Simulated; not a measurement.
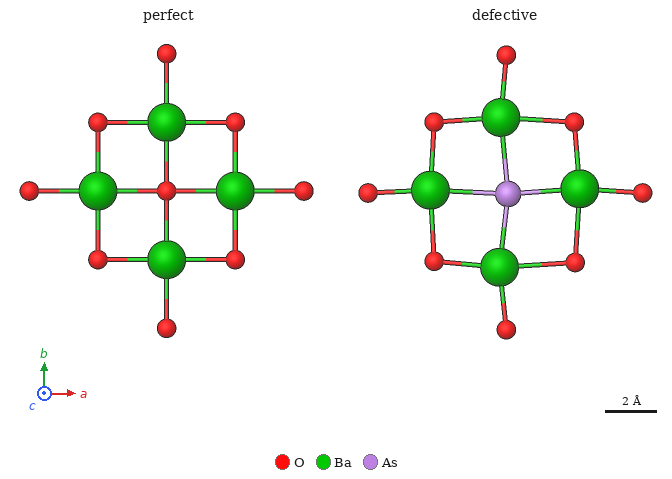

Left: perfect BaO. Right: the same region with one point defect, after relaxing the atoms in a supercell of 64 sites. A ball-and-stick model of the atoms within 6.0 Å of one point, in a slice 4.2 Å thick across the line of sight, seen along the c axis.

Theory: DFT, PBEsol, PAW, plane waves. Settings: plane-wave cutoff 420 eV; k-point mesh 1 × 1 × 1; mesh shifted by (0.25, 0.25, 0.25); collinear spin. Fermi-Dirac smearing of 0.01 eV. The axes drawn are those of the host's conventional cell.

What kind of defect was made?

Answer. An oxygen atom is replaced by arsenic.

The charge state of the cell is 0.

What does the relaxation do around it?

Answer. In the host the O atom has 6 Ba at 2.75 Å; the As atom ends with 6 Ba at 2.88 to 3.11 Å. Of the host's atoms, a barium atom moves furthest from its site, by 0.35 Å. The As atom itself moves 0.24 Å from where it was put. The cell's net moment is 1.00 μB.

Cost: the PBEsol relaxation behind this (64 atoms in its input) took 17 s (wall time) on one NVIDIA GB200 GPU, with 8 threads of Arm Neoverse V2. The machine was shared with other jobs. The program was a development build.
